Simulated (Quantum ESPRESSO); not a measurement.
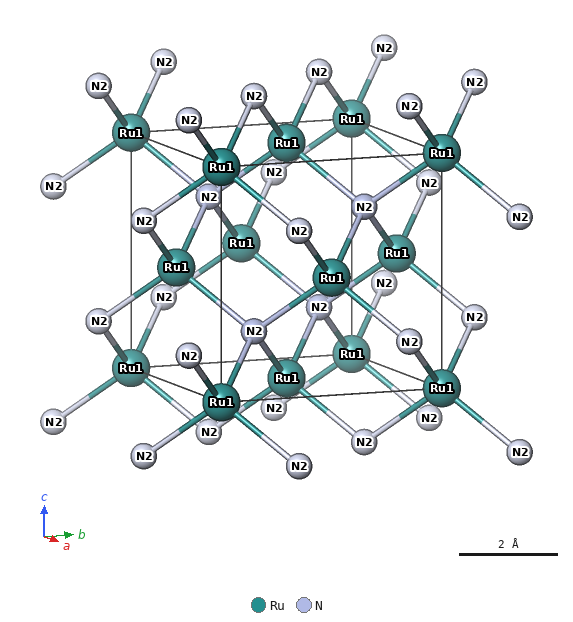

Figure 1. The structure as given in the input (ball-and-stick view of the cell 4 times as large as that of the calculation, set on its symmetry axes, seen slightly off an axis; neighbours outside the cell are drawn fainter; atoms are numbered from 1 in the order of the input). An atom can appear more than once, as a periodic image. Near neighbours in the periodic cell (some may lie outside the picture): Ru has 4 N at 2.12 Å; N has 4 Ru at 2.12 Å.

## Single-point calculation of RuN (part 1 of 2)

- system: RuN (F-43m, 2 atoms in the cell)
- method: Kohn-Sham DFT of a periodic cell, PBE, DFT+U, GBRV 1.5 PBE, spin-polarised (Quantum ESPRESSO 7.5)

The structure was built on a prototype by a generator; it need not be a known phase. The run did not end well.

Input file
```
&CONTROL
  calculation = 'scf'
  prefix = 'pwscf'
  outdir = './tmp'
  pseudo_dir = './pseudo'
  tprnfor = .true.
  disk_io = 'nowf'
/
&SYSTEM
  ibrav = 0
  nat = 2
  ntyp = 2
  ecutwfc = 45
  ecutrho = 360
  nbnd = 20
  occupations = 'smearing'
  smearing = 'gaussian'
  degauss = 0.00367493
  nspin = 2
  starting_magnetization(1) = 0.3125
  starting_magnetization(2) = 0
  nosym = .true.
  starting_ns_eigenvalue(1,1,1) = 1
  starting_ns_eigenvalue(2,1,1) = 1
  starting_ns_eigenvalue(3,1,1) = 1
  starting_ns_eigenvalue(4,1,1) = 1
  starting_ns_eigenvalue(5,1,1) = 1
  starting_ns_eigenvalue(1,2,1) = 0
  starting_ns_eigenvalue(2,2,1) = 0
  starting_ns_eigenvalue(3,2,1) = 0
  starting_ns_eigenvalue(4,2,1) = 0
  starting_ns_eigenvalue(5,2,1) = 0
/
&ELECTRONS
  conv_thr = 5d-07
  electron_maxstep = 100
  mixing_beta = 0.7
  mixing_ndim = 20
  mixing_fixed_ns = 5
/
ATOMIC_SPECIES
Ru   101.0700 ru_pbe_v1.2.uspp.F.UPF
N     14.0070 n_pbe_v1.2.uspp.F.UPF
CELL_PARAMETERS angstrom
   0.0000000000    2.4474395000    2.4474395000
   2.4474395000    0.0000000000    2.4474395000
   2.4474395000    2.4474395000    0.0000000000
ATOMIC_POSITIONS crystal
Ru     0.0000000000    0.0000000000    0.0000000000
N      0.2500000000    0.2500000000    0.2500000000
K_POINTS automatic
5 5 5 0 0 0
HUBBARD {ortho-atomic}
U Ru-4d 3.0
```

Command:
```bash
OMP_NUM_THREADS=1 mpirun -n 2 pw.x -nk 2 -in pw.in > pw.out
```

What the program printed
```
This program is part of the open-source Quantum ESPRESSO suite
     for quantum simulation of materials; please cite
         "P. Giannozzi et al., J. Phys.:Condens. Matter 21 395502 (2009);
         "P. Giannozzi et al., J. Phys.:Condens. Matter 29 465901 (2017);
         "P. Giannozzi et al., J. Chem. Phys. 152 154105 (2020);
          URL
     in publications or presentations arising from this work. More details at

     K-points division:     npool     =       2
     Subspace diagonalization in iterative solution of the eigenvalue problem:
     a serial algorithm will be used

     G-vector sticks info
     --------------------
     sticks:   dense  smooth     PW     G-vecs:    dense   smooth      PW
     Sum        1069     517    163                22995     7991    1459

     Using Slab Decomposition

     bravais-lattice index     =            0
     lattice parameter (alat)  =       6.5407  a.u.
     unit-cell volume          =     197.8620 (a.u.)^3
     number of atoms/cell      =            2
     number of atomic types    =            2
     number of electrons       =        21.00
     number of Kohn-Sham states=           20
     kinetic-energy cutoff     =      45.0000  Ry
     charge density cutoff     =     360.0000  Ry
     scf convergence threshold =      5.0E-07
     mixing beta               =       0.7000
     number of iterations used =           20  plain     mixing
     Exchange-correlation= SLA  PW   PBE  PBE
                           (   1   4   3   4   0   0   0)
     Hubbard projectors: ortho-atomic
     Hubbard parameters of DFT+U (Dudarev formulation) in eV:
     U(Ru-4d) =  3.0000

     Internal variables: lda_plus_u =T, lda_plus_u_kind = 0

     Internal variables: orbital_resolved =F, hub_pot_fix =F, apply_U = F

     celldm(1)=   6.540724  celldm(2)=   0.000000  celldm(3)=   0.000000
     celldm(4)=   0.000000  celldm(5)=   0.000000  celldm(6)=   0.000000

     crystal axes: (cart. coord. in units of alat)
               a(1) = (   0.000000   0.707107   0.707107 )
               a(2) = (   0.707107   0.000000   0.707107 )
               a(3) = (   0.707107   0.707107   0.000000 )

     reciprocal axes: (cart. coord. in units 2 pi/alat)
               b(1) = ( -0.707107  0.707107  0.707107 )
               b(2) = (  0.707107 -0.707107  0.707107 )
               b(3) = (  0.707107  0.707107 -0.707107 )

     PseudoPot. # 1 for Ru read from file:
     ru_pbe_v1.2.uspp.F.UPF
     Pseudo is Ultrasoft + core correction, Zval = 16.0
     Generated by new atomic code, or converted to UPF format
     Using radial grid of  967 points,  6 beta functions with:
                l(1) =   0
                l(2) =   0
                l(3) =   1
                l(4) =   1
                l(5) =   2
                l(6) =   2
     Q(r) pseudized with  8 coefficients,  rinner =    1.300   1.300   1.300
                                                       1.300   1.300

     PseudoPot. # 2 for N  read from file:
     n_pbe_v1.2.uspp.F.UPF
     Pseudo is Ultrasoft + core correction, Zval =  5.0
     Generated by new atomic code, or converted to UPF format
     Using radial grid of  729 points,  4 beta functions with:
                l(1) =   0
                l(2) =   0
                l(3) =   1
                l(4) =   1
     Q(r) pseudized with  8 coefficients,  rinner =    0.900   0.900   0.900

     atomic species   valence    mass     pseudopotential
     Ru               16.00   101.07000     Ru( 1.00)
     N                 5.00    14.00700     N ( 1.00)

     Starting magnetic structure
     atomic species   magnetization
     Ru              0.312
     N               0.000

     No symmetry found

   Cartesian axes

     site n.     atom                  positions (alat units)
         1        Ru     tau(   1) = (   0.0000000   0.0000000   0.0000000  )
         2        N      tau(   2) = (   0.3535534   0.3535534   0.3535534  )

     number of k points=    63  Gaussian smearing, width (Ry)=  0.0037
                       cart. coord. in units 2pi/alat
        k(    1) = (   0.0000000   0.0000000   0.0000000), wk =   0.0080000
        k(    2) = (   0.1414214   0.1414214  -0.1414214), wk =   0.0160000
        k(    3) = (   0.2828427   0.2828427  -0.2828427), wk =   0.0160000
        k(    4) = (   0.1414214  -0.1414214   0.1414214), wk =   0.0160000
        k(    5) = (   0.2828427  -0.0000000   0.0000000), wk =   0.0160000
        k(    6) = (   0.4242641   0.1414214  -0.1414214), wk =   0.0160000
        k(    7) = (  -0.1414214  -0.4242641   0.4242641), wk =   0.0160000
        k(    8) = (   0.0000000  -0.2828427   0.2828427), wk =   0.0160000
        k(    9) = (   0.2828427  -0.2828427   0.2828427), wk =   0.0160000
        k(   10) = (   0.4242641  -0.1414214   0.1414214), wk =   0.0160000
        k(   11) = (   0.5656854  -0.0000000   0.0000000), wk =   0.0160000
        k(   12) = (   0.0000000  -0.5656854   0.5656854), wk =   0.0160000
        k(   13) = (   0.1414214  -0.4242641   0.4242641), wk =   0.0160000
        k(   14) = (  -0.1414214   0.1414214   0.1414214), wk =   0.0160000
        k(   15) = (  -0.0000000   0.2828427   0.0000000), wk =   0.0160000
        k(   16) = (   0.1414214   0.4242641  -0.1414214), wk =   0.0160000
        k(   17) = (  -0.4242641  -0.1414214   0.4242641), wk =   0.0160000
        k(   18) = (  -0.2828427   0.0000000   0.2828427), wk =   0.0160000
        k(   19) = (   0.0000000  -0.0000000   0.2828427), wk =   0.0160000
        k(   20) = (   0.1414214   0.1414214   0.1414214), wk =   0.0160000
        k(   21) = (   0.2828427   0.2828427   0.0000000), wk =   0.0160000
        k(   22) = (  -0.2828427  -0.2828427   0.5656854), wk =   0.0160000
        k(   23) = (  -0.1414214  -0.1414214   0.4242641), wk =   0.0160000
        k(   24) = (   0.1414214  -0.1414214   0.4242641), wk =   0.0160000
        k(   25) = (   0.2828427  -0.0000000   0.2828427), wk =   0.0160000
        k(   26) = (   0.4242641   0.1414214   0.1414214), wk =   0.0160000
        k(   27) = (  -0.1414214  -0.4242641   0.7071068), wk =   0.0160000
        k(   28) = (   0.0000000  -0.2828427   0.5656854), wk =   0.0160000
        k(   29) = (  -0.4242641   0.4242641  -0.1414214), wk =   0.0160000
        k(   30) = (  -0.2828427   0.5656854  -0.2828427), wk =   0.0160000
        k(   31) = (  -0.1414214   0.7071068  -0.4242641), wk =   0.0160000
        k(   32) = (  -0.7071068   0.1414214   0.1414214), wk =   0.0160000
        k(   33) = (  -0.5656854   0.2828427  -0.0000000), wk =   0.0160000
        k(   34) = (  -0.2828427   0.2828427   0.0000000), wk =   0.0160000
        k(   35) = (  -0.1414214   0.4242641  -0.1414214), wk =   0.0160000
        k(   36) = (   0.0000000   0.5656854  -0.2828427), wk =   0.0160000
        k(   37) = (  -0.5656854  -0.0000000   0.2828427), wk =   0.0160000
        k(   38) = (  -0.4242641   0.1414214   0.1414214), wk =   0.0160000
        k(   39) = (  -0.2828427   0.2828427   0.2828427), wk =   0.0160000
        k(   40) = (  -0.1414214   0.4242641   0.1414214), wk =   0.0160000
        k(   41) = (  -0.0000000   0.5656854   0.0000000), wk =   0.0160000
        k(   42) = (  -0.5656854   0.0000000   0.5656854), wk =   0.0160000
        k(   43) = (  -0.4242641   0.1414214   0.4242641), wk =   0.0160000
        k(   44) = (  -0.1414214   0.1414214   0.4242641), wk =   0.0160000
        k(   45) = (   0.0000000   0.2828427   0.2828427), wk =   0.0160000
        k(   46) = (   0.1414214   0.4242641   0.1414214), wk =   0.0160000
        k(   47) = (  -0.4242641  -0.1414214   0.7071068), wk =   0.0160000
        k(   48) = (  -0.2828427   0.0000000   0.5656854), wk =   0.0160000
        k(   49) = (   0.0000000  -0.0000000   0.5656854), wk =   0.0160000
        k(   50) = (   0.1414214   0.1414214   0.4242641), wk =   0.0160000
        k(   51) = (   0.2828427   0.2828427   0.2828427), wk =   0.0160000
        k(   52) = (  -0.2828427  -0.2828427   0.8485281), wk =   0.0160000
        k(   53) = (  -0.1414214  -0.1414214   0.7071068), wk =   0.0160000
        k(   54) = (  -0.5656854   0.5656854  -0.0000000), wk =   0.0160000
        k(   55) = (  -0.4242641   0.7071068  -0.1414214), wk =   0.0160000
        k(   56) = (  -0.2828427   0.8485281  -0.2828427), wk =   0.0160000
        k(   57) = (  -0.8485281   0.2828427   0.2828427), wk =   0.0160000
        k(   58) = (  -0.7071068   0.4242641   0.1414214), wk =   0.0160000
        k(   59) = (  -0.4242641   0.4242641   0.1414214), wk =   0.0160000
        k(   60) = (  -0.2828427   0.5656854   0.0000000), wk =   0.0160000
        k(   61) = (  -0.1414214   0.7071068  -0.1414214), wk =   0.0160000
        k(   62) = (  -0.7071068   0.1414214   0.4242641), wk =   0.0160000
        k(   63) = (  -0.5656854   0.2828427   0.2828427), wk =   0.0160000

     Dense  grid:    22995 G-vectors     FFT dimensions: (  40,  40,  40)

     Smooth grid:     7991 G-vectors     FFT dimensions: (  27,  27,  27)

     Check: negative core charge=   -0.000001
     Generating pointlists ...
     new r_m :   0.2526 (alat units)  1.6522 (a.u.) for type    1
     new r_m :   0.2526 (alat units)  1.6522 (a.u.) for type    2

     Initial potential from superposition of free atoms

     starting charge      20.0000, renormalised to      21.0000

     negative rho (up, down):  5.135E-02 2.684E-02
     Number of Hubbard iterations with fixed ns =  5

     STARTING HUBBARD OCCUPATIONS:

     =================== HUBBARD OCCUPATIONS ===================
     ------------------------ ATOM    1 ------------------------
     Tr[ns(  1)] (up, down, total) =   5.00000  1.00000  6.00000
     Atomic magnetic moment for atom   1 =   4.00000
     SPIN  1
     eigenvalues:
       1.000  1.000  1.000  1.000  1.000
     eigenvectors (columns):
       1.000  0.000  0.000  0.000  0.000
       0.000  1.000  0.000  0.000  0.000
       0.000  0.000  1.000  0.000  0.000
       0.000  0.000  0.000  1.000  0.000
       0.000  0.000  0.000  0.000  1.000
     occupation matrix ns (before diag.):
       1.000  0.000  0.000  0.000  0.000
       0.000  1.000  0.000  0.000  0.000
       0.000  0.000  1.000  0.000  0.000
       0.000  0.000  0.000  1.000  0.000
       0.000  0.000  0.000  0.000  1.000
     SPIN  2
     eigenvalues:
       0.200  0.200  0.200  0.200  0.200
     eigenvectors (columns):
       1.000  0.000  0.000  0.000  0.000
       0.000  1.000  0.000  0.000  0.000
       0.000  0.000  1.000  0.000  0.000
       0.000  0.000  0.000  1.000  0.000
       0.000  0.000  0.000  0.000  1.000
     occupation matrix ns (before diag.):
       0.200  0.000  0.000  0.000  0.000
       0.000  0.200  0.000  0.000  0.000
       0.000  0.000  0.200  0.000  0.000
       0.000  0.000  0.000  0.200  0.000
       0.000  0.000  0.000  0.000  0.200

     Number of occupied Hubbard levels =    6.0000

     Atomic wfc used for Hubbard projectors are orthogonalized

     Starting wfcs are   17 randomized atomic wfcs +    3 random wfcs

     Self-consistent Calculation

     iteration #  1     ecut=    45.00 Ry     beta= 0.70
     Davidson diagonalization with overlap
     ethr =  1.00E-02,  avg # of iterations =  4.8
```

Time and hardware: the PBE+U single point behind this (2 atoms in its input) lasted 2.6 min of wall time on 2 MPI ranks of Arm Neoverse V2. The host was shared with other jobs.
